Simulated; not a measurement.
## BaF$_{2}$: density-of-states calculation

The run: density-of-states calculation of BaF$_{2}$ (3 atoms in the cell). Method and program: DFT r2SCAN0, scalar-relativistic, plane waves, PAW, no spin polarisation.

Figures and captions count atoms from 1; the log counts them from 0 in places.

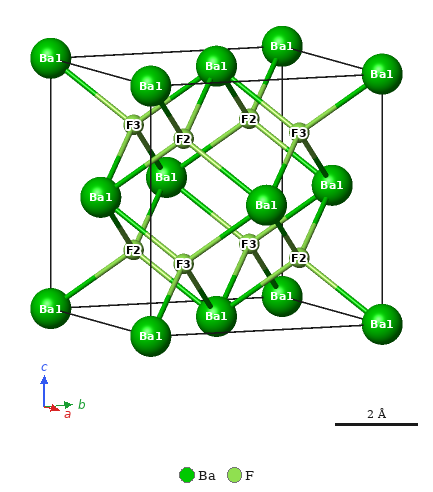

Figure 1. The structure (ball-and-stick view of the cell 4 times as large as that of the calculation, set on its symmetry axes, seen slightly off an axis; atoms are numbered from 1 in the order of the input). An atom can appear more than once, as a periodic image. Near neighbours in the periodic cell (some may lie outside the picture): Ba has 8 F at 2.68 Å; F has 4 Ba at 2.68 Å.

## Input file
```yaml
crystal:
  lattice:
    - [0.0, 3.1000485598, 3.1000485598]
    - [3.1000485598, 0.0, 3.1000485598]
    - [3.1000485598, 3.1000485598, 0.0]
  atoms:
    - { symbol: Ba, position: [0.0, 0.0, 0.0] }
    - { symbol: F, position: [0.25, 0.25, 0.25] }
    - { symbol: F, position: [0.75, 0.75, 0.75] }
basis:
  ecutwfc: 500
  ecutrho_ratio: 4
kpoints:
  mp_grid: { grid: [4, 4, 4] }
hamiltonian:
  xc: r2scan0
scf:
  occupations: { method: gaussian, width: 0.05 }
  n_extra_bands: 10
output:
  forces: true
  stress: true
  eigenvalues: true
  populations: true
  dos: { projected: true, de: 0.02 }
```

Hardware: 4 threads of Arm Neoverse V1, 24 GiB of memory available, shared host.

Launch command:
```bash
dft run input.yaml --threads 4 --pin off --max-ram 8192MiB --backend cpu --events-out ev --progress --plain --runs-dir out
```

## What the program printed
```
Warning: output.stress: scf.convergence.dr2_threshold = 1e-7 eV (the SCF's general default) is looser than the 3e-10 eV advised for a printed stress (1e-10 eV for each atom of the cell: 3). What an SCF threshold leaves in a stress goes as its square root, and in the free energy as the threshold itself, and one threshold admits the most on a small cell: of the crystals measured, under no hybrid functional and no lock of the moments, on runs that ended without the residual-converged pass, on stresses that held no estimate of that error, the worst erred by over 100 MPa in a component at 1e-7 eV an atom and by under 5 at 1e-10. Set scf.convergence.dr2_threshold to 3e-10 eV or tighter. The threshold is an SCF's pass mark: one that does not reach it within its budget of iterations ends unconverged, or closes short of it on a stop that the run arms, and scf.convergence.dr2_threshold's page says what that costs each kind of run
Warning: output.stress: scf.exx.energy_threshold = 1e-6 eV is looser than the 3e-8 eV advised for a stress under a hybrid functional (1e-8 eV for each atom of the cell: 3). Every SCF of the exchange loop can meet its threshold on dr2 while the loop round them stops early: no threshold on dr2 bounds what that leaves in the stress. Set scf.exx.energy_threshold to 3e-8 eV or tighter. The threshold is the loop's pass mark: a loop that does not reach it within its budget of cycles ends unconverged, and scf.exx.energy_threshold's page has the law
scf.n_extra_bands = 10 over 12 filled bands (N_el = 24.0): the run solves 22 bands
Engine: dft, aarch64-unknown-linux-gnu
Pseudopotentials: kind: paw
Pseudopotential: Ba, paw, valence charge 10, recommended cutoff 500 eV (meta_gga), Ba.paw
Pseudopotential: F, paw, valence charge 7, recommended cutoff 500 eV (meta_gga), F.paw
Functional definition: r2SCAN0
  parameter a = 0.25
  parameter k0 = 0.174
  parameter k1 = 0.065
  parameter a1 = 4.9479
  exchange = (1 - a)*r2scan_x(k0 = k0, k1 = k1, a1 = a1) + a*exact_x
  correlation = r2scan_c
Crystal: 3 atoms, lattice volume = 59.585 Å³
Basis set: ecut = 500 eV, 1459 PW (Γ), exchange–correlation on 128×128×128 points (64 copies of the dense FFT grid, shifted against one another)
Bands: 22, of which v1, the nominal top of the filled ones, is band 12 counted from 1 (11 counted from 0)
Symmetry: 48 space group operations
Space group: Fm-3m (ITA 225), of the structure as read, at distance tolerance 3.9e-5 Å
k-points: 8 of 64
Non-local potential: Ba, projectors of the file, l = 0: 3, l = 1: 2, l = 2: 2, l = 3: 2
Non-local potential: F, projectors of the file, l = 0: 2, l = 1: 2, l = 2: 1
PAW form: soft (Blöchl's): semilocal exchange-correlation on the pseudo side does not see the compensation charge
PAW frozen core: Ba, regenerated for the run's functional, and the local potential with it (the file was generated under x = pbe(κ = 0.804, μ = 0.2195149727645171), c = pbe(β = 0.06672455060314922))
PAW frozen core: F, regenerated for the run's functional, and the local potential with it (the file was generated under x = pbe(κ = 0.804, μ = 0.2195149727645171), c = pbe(β = 0.06672455060314922))
PAW one-centre angular grid: Ba, 302 points (default); XC on 160 Gauss nodes
PAW one-centre angular grid: F, 302 points (default); XC on 160 Gauss nodes
Initial density: superposition of atomic densities (neutral atoms: chi_scale 0, normalization atom), corrected by the library's trained network
Initial wavefunctions: pseudopotential atomic-orbital guess
Functional: x = r2scan, c = r2scan; τ floored in thin density (d = 2e-4 eV/Å³), warm-up for x = 0.75 r2scan + 0.25 exact, c = r2scan; τ floored in thin density (d = 2e-4 eV/Å³)
SCF iter   1: F=—  HF=-7590.637172 eV  |F-HF|=—  |Δ(HF+E_count)|=         —  Δρ=8.64e-3  dr2=4.80e-2  dr2_τ=6.10e-2  ethr=1.77e-3  ⟨swp⟩=12.6  Hψ=1159  notcnv=0
preconditioner: auto → none  [insulator: Δε(μ)=7.737 eV  Ē_g=19.981 eV  σ=0.050 eV  W_gap=1.00  n_scr=14 (ndim 8)  ℏωp=23.6 eV  f_vac=0.125  D(μ)=0.00/eV (n_scr^D=0)]
SCF iter   2: F=—  HF=-7590.722781 eV  |F-HF|=—  |Δ(HF+E_count)|=   8.56e-2  Δρ=5.83e-3  dr2=6.94e-3  dr2_τ=1.82e-3  ethr=2.00e-4  ⟨swp⟩=4.9  Hψ=561  notcnv=0  defer=1
iter 3 solved again at ethr=2.83e-6 eV; its pass at ethr=2.89e-5 eV (dr2=6.80e-4 eV) is discarded
SCF iter   3: F=-7590.721138 eV  HF=-7590.721290 eV  |F-HF|=1.51e-4  |Δ(HF+E_count)|=   1.49e-3  Δρ=1.56e-3  dr2=6.77e-4  dr2_τ=1.47e-4  ethr=2.83e-6  ⟨swp⟩=3.8  Hψ=699  notcnv=0
SCF 1 stopped early in 3 iterations: F = -7590.721138 eV  dr2 = 6.77e-4
  greatest PAW one-centre occupation: 0.949 electrons in one spin orbital (limit 2), on the Ba atom at site 0 (counted from 0), in its partial waves of l = 0
Initial density: handed on by an earlier stage of this run
Initial wavefunctions: those handed on with the density
Functional: x = 0.75 r2scan + 0.25 exact, c = r2scan; τ floored in thin density (d = 2e-4 eV/Å³)
Frozen-core exchange: fock
SCF iter   1: F=—  HF=-7590.108172 eV  |F-HF|=—  |Δ(HF+E_count)|=         —  Δρ=6.20e-3  dr2=2.84e-2  dr2_τ=1.99e-3  ethr=2.82e-5  ⟨swp⟩=8.4  Hψ=794  notcnv=0
preconditioner: auto → none  [insulator: Δε(μ)=9.971 eV  Ē_g=23.178 eV  σ=0.050 eV  W_gap=1.00  n_scr=14 (ndim 8)  ℏωp=23.6 eV  f_vac=0.131  D(μ)=0.00/eV (n_scr^D=0)]
SCF iter   2: F=—  HF=-7590.098577 eV  |F-HF|=—  |Δ(HF+E_count)|=   9.60e-3  Δρ=2.00e-3  dr2=1.90e-3  dr2_τ=2.21e-4  ethr=2.82e-5  ⟨swp⟩=4.4  Hψ=528  notcnv=0
SCF iter   3: F=—  HF=-7590.102547 eV  |F-HF|=—  |Δ(HF+E_count)|=   3.97e-3  Δρ=4.60e-4  dr2=1.97e-4  dr2_τ=8.70e-6  ethr=5.04e-6  ⟨swp⟩=5.4  Hψ=422  notcnv=0
SCF iter   4: F=—  HF=-7590.102521 eV  |F-HF|=—  |Δ(HF+E_count)|=   2.56e-5  Δρ=1.28e-4  dr2=8.76e-6  dr2_τ=1.17e-6  ethr=5.86e-7  ⟨swp⟩=4.0  Hψ=333  notcnv=0
SCF iter   5: F=-7590.102553 eV  HF=-7590.102554 eV  |F-HF|=7.37e-7  |Δ(HF+E_count)|=   3.22e-5  Δρ=7.36e-5  dr2=1.63e-6  dr2_τ=2.02e-7  ethr=2.35e-8  ⟨swp⟩=5.0  Hψ=551  notcnv=0
SCF 2 stopped early in 5 iterations: F = -7590.102553 eV  dr2 = 1.63e-6
  greatest PAW one-centre occupation: 0.951 electrons in one spin orbital (limit 2), on the Ba atom at site 0 (counted from 0), in its partial waves of l = 0
hybrid outer 1: dexx = +4.846e-3 eV, tail = 1.16e-5 eV
Frozen-core exchange: fock
SCF iter   1: F=—  HF=-7590.102613 eV  |F-HF|=—  |Δ(HF+E_count)|=         —  Δρ=2.70e-5  dr2=1.87e-7  dr2_τ=5.06e-8  ethr=2.42e-7  ⟨swp⟩=6.9  Hψ=503  notcnv=0
preconditioner: auto → none  [insulator: Δε(μ)=9.842 eV  Ē_g=23.044 eV  σ=0.050 eV  W_gap=1.00  n_scr=14 (ndim 8)  ℏωp=23.6 eV  f_vac=0.142  D(μ)=0.00/eV (n_scr^D=0)]
SCF iter   2: F=—  HF=-7590.102614 eV  |F-HF|=—  |Δ(HF+E_count)|=   3.02e-7  Δρ=1.82e-5  dr2=1.20e-7  dr2_τ=1.68e-8  ethr=6.68e-10  ⟨swp⟩=5.4  Hψ=491  notcnv=0  defer=1
SCF iter   3: F=-7590.102614 eV  HF=-7590.102614 eV  |F-HF|=2.38e-10  |Δ(HF+E_count)|=   3.07e-8  Δρ=5.70e-6  dr2=6.24e-9  dr2_τ=2.51e-9  ethr=4.72e-10  ⟨swp⟩=3.1  Hψ=306  notcnv=0  defer=1
SCF 3 converged in 3 iterations: F = -7590.102614 eV  dr2 = 6.24e-9
  Residual-converged pass: ⟨swp⟩=4.0  Hψ=409  notcnv=0  max |occ|·‖R‖ = 2.2e-6 eV (tolerance 2.4e-6 eV)  dr2=4.80e-9  dr2_τ=2.11e-9  dr2_onsite=7.89e-10  max |Δocc| = 0.0e0
```

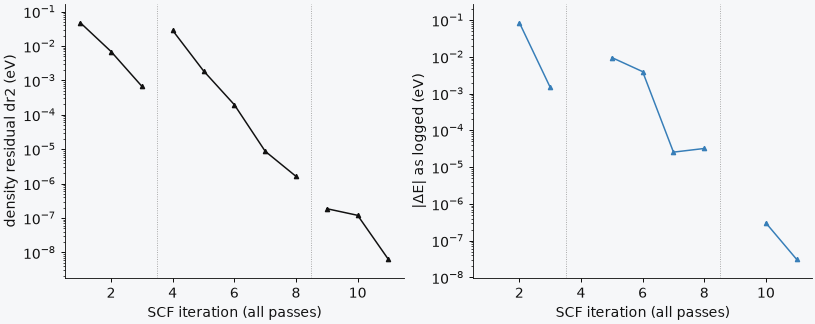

Figure 2. Convergence of the self-consistent field: density residual dr2 and size of the energy change against the SCF iteration. The run starts with a semilocal functional; after that each stretch between dotted lines is one SCF of the hybrid functional between two exact rebuilds of the exchange operator by the outer loop. Early passes are stopped at a loose threshold. The passes take 3, 5 and 3 iterations.

```
hybrid outer 2: dexx = +2.219e-7 eV, tail = 2.19e-8 eV, Δε = 8.54e-4 eV (about 4.77e-5 eV left of the loop's levels)
hybrid SCF converged: 2 outer / 8 inner (+3 warm-up), last move |dexx| = 2.22e-7 eV, tail = 2.19e-8 eV
Stability not checked: this state was not tested for a lower state beside it, because the functional holds exact exchange (a hybrid, or Hartree-Fock), whose exchange loop this test does not read (fock_operator; see scf.lower_state_search)
Free energy (F): -7590.102614 eV
Frozen-core exchange: fock
Harris-Foulkes:  -7590.102614 eV  (|F-HF|=2.38e-10)
Internal energy: -7590.102614 eV  (E = F + TS)
E sigma→0 (E₀):  -7590.102614 eV
Fermi energy:    5.716533 eV
--- Per-component energies (eV) ---
  E_band       = -168.909322
  E_kinetic    = 589.554156
  E_local      = -1555.923127  (includes V_loc(G=0)·N_el)
  E_nonlocal   = 198.921120
  E_hartree    = 591.700648
  E_xc         = -246.130957
  E_vxc        = -291.379568  (∫ρ·V_xc dr)
  E_exx        = -82.664499  (= α·E_x^exact, valence–valence)
  E_paw        = -5646.457172  (= ΣΔE_a)
  E_vpaw       = -144.309298  (= ΣTr[D̂ρ^β])
  E_aug_tail   = 0.002112  (compensation charges beyond the density's cutoff)
  E_vtau       = 16.155063  (kinetic-family band-sum trace: ∫τ·v_τ [+ j·A + Jᵃ·Aᵃ] dr)
  E_ewald      = -1438.941679
  E_core_change = -0.163172  (= ΣΔE_core)
  E_smearing   = -0.000000  (= −TS)
  E_closure    = -0.000042  (closes the sum)
  Σ components = -7590.102614   (vs F -7590.102614, Δ=0.00e0)
--- Forces (eV/Å), atoms counted from 1 ---
  atom   1  Ba    -0.00000000    -0.00000000     0.00000000
  atom   2  F      0.00000000     0.00000000    -0.00000000
  atom   3  F      0.00000000    -0.00000000    -0.00000000
  max |Σ_I F_I| component: 2.08e-17 eV/Å
--- Stress (GPa, compression-positive) ---
       -0.746099       0.000000       0.000000
        0.000000      -0.746099      -0.000000
       -0.000000      -0.000000      -0.746099
  P = ⅓ Tr σ = -0.7461 GPa (-7.461 kbar)
--- Band table (eV; the first three rows and the last of 8) ---
  k-point 0: bands = ["-23.5264", "-20.5023", "-20.2405", "-6.8466", "-6.8466", "-6.8466", "-0.7634", "-0.7634", "-0.7634", "0.6821", "0.6821", "0.6821", "10.6373", "13.4478", "13.4478", "15.9187", "15.9187", "15.9187", "17.8101", "17.8101", "17.8101", "19.2763"]
  k-point 1: bands = ["-23.3645", "-20.5672", "-20.4131", "-6.9621", "-6.9489", "-6.9489", "-0.5355", "-0.5355", "-0.1715", "0.3577", "0.6348", "0.6348", "11.7895", "13.3830", "13.3830", "15.1543", "15.9761", "15.9761", "16.9662", "18.4914", "18.4914", "18.9496"]
  k-point 2: bands = ["-23.1756", "-20.7332", "-20.5121", "-7.0546", "-7.0450", "-7.0450", "-0.3414", "-0.3414", "0.0893", "0.4322", "0.6238", "0.6238", "13.2677", "13.3820", "13.3820", "13.4291", "16.1198", "16.1198", "18.2012", "18.2012", "18.5348", "18.9067"]
  k-point 7: bands = ["-23.0391", "-20.7154", "-20.7154", "-7.3492", "-6.9965", "-6.9965", "-0.4899", "0.2504", "0.4427", "0.4427", "0.4482", "0.5299", "11.3483", "14.0293", "14.2480", "14.2480", "16.5573", "17.8465", "17.8465", "18.3081", "18.5149", "18.9199"]
--- Löwdin populations: 3 sites ---
  site symbol       q [e]
     0     Ba      8.1824
     1      F      7.8202
     2      F      7.8202
  spilling = 0.007382 (of n_electrons = 24.000000)
```

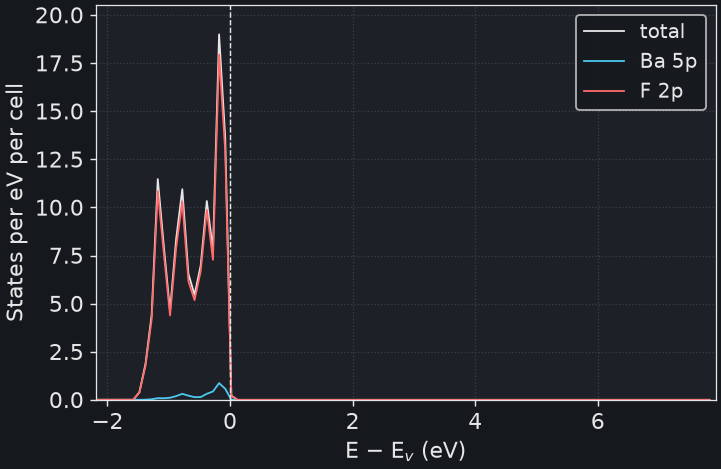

Figure 3. Density of states (projected on Löwdin-orthogonalised atomic shells), with energies from the valence-band top. There is a gap of 9.84 eV on the k-point mesh.

## Results in brief

```csv
quantity,value
outcome,converged
space group (tolerance 0.01 Å),Fm-3m (225)
electrons treated,24
free energy,−7590.1026 eV
Fermi energy,5.717 eV
gap on the k-point mesh,9.84 eV
pressure,−0.75 GPa
largest force (length of the vector),under 0.001 eV/Å
wall time,9.6 s (CPU time 31 s)
peak memory,0.92 GiB
```

## Notes

Warnings of the run: the exchange loop's threshold is looser than advised for the stress; the SCF threshold is looser than advised for the printed stress.
